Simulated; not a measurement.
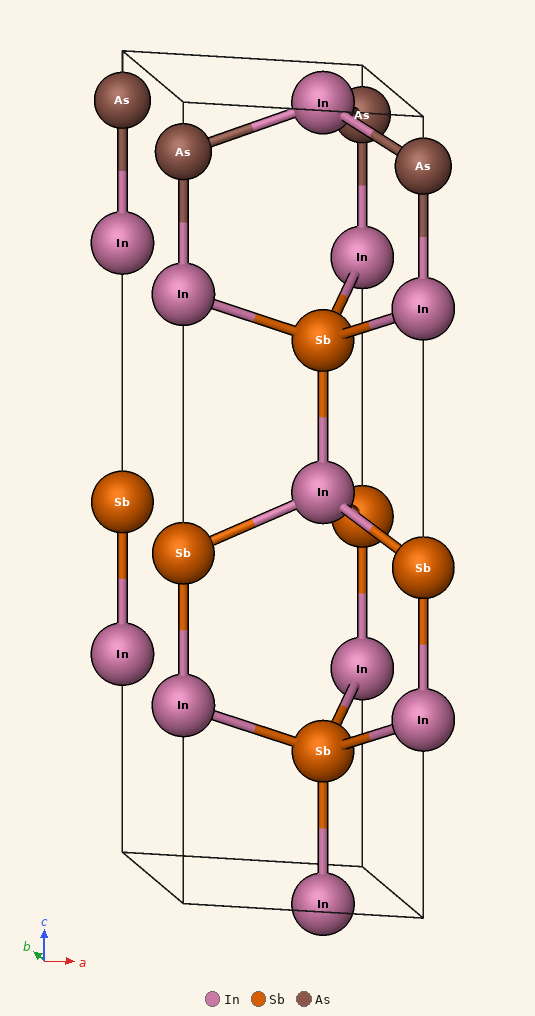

We look at a ball-and-stick model of the crystal slightly off an axis. The conventional unit cell is outlined; an atom on or near a face, edge or corner is repeated at each equivalent position. Cell: a = 4.60 Å, b = 4.60 Å, c = 15.14 Å, α = 90.00°, β = 90.00°, γ = 120.00°.

Provenance: a structure type filled with these elements by a generator (whether the compound takes this form wasn't checked). Earlier steps of the study, as a rule a relaxation of our own, may have changed the cell and positions, so they can lie some per cent off the listed ones. It was the input of a calculation with the program.

Question: Describe the crystal.

Answer: Its composition is In4Sb3As. It belongs to space group P3m1 (No. 156) and has a primitive hexagonal lattice. The cell holds 8 atoms (4 In, 3 Sb, 1 As), Z = 1. Around each Sb lie four In in a tetrahedral arrangement at about 2.8 Å. Each As atom has four In in a tetrahedral arrangement at about 2.7 to 2.8 Å around it. Within bonding distance, the neighbour counts come to In 4. The bonds build a three-dimensional framework.

The numbers come from DFT PBE, scalar-relativistic, plane waves, PAW, using an energy cutoff of 420 eV, a 12×12×4 sampling of the Brillouin zone, Gaussian smearing of 0.1 eV, no spin polarisation.

Question: Is it conducting or gapped at this level?

Answer: No gap: in this calculation bands cross the Fermi level.

Question: How are the electrons shared out in a Bader analysis?

Answer: In +0.46 to +0.67 e; Sb -0.47 e; As -0.72 e.

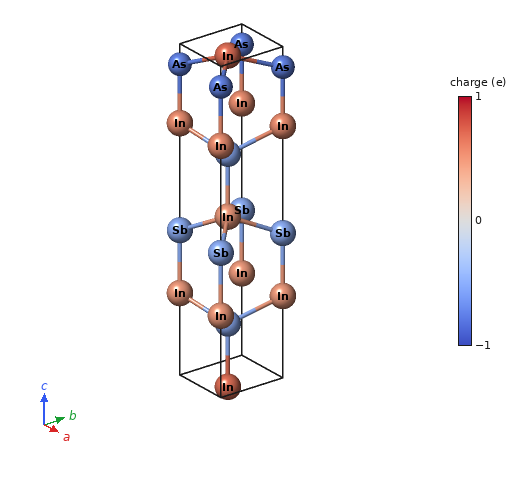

The atoms coloured by those charges. The run's cell of 8 atoms is drawn.

Question: Is the structure relaxed at this level of theory?

Answer: Yes. All forces vanish to within 0.01 eV/Å. The pressure is 0.0 GPa, close to zero.

Time and hardware: the PBE single point behind this (8 atoms in its input) took 86 s of wall time on 4 threads of Intel Xeon 6975P-C (Granite Rapids), with a peak memory of 2.2 GiB. Launch command: `dft run input.yaml --threads 4 --pin off --max-ram 8192MiB --backend cpu --events-out ev --progress --plain --runs-dir out`. The host was shared, and the program was a development build.
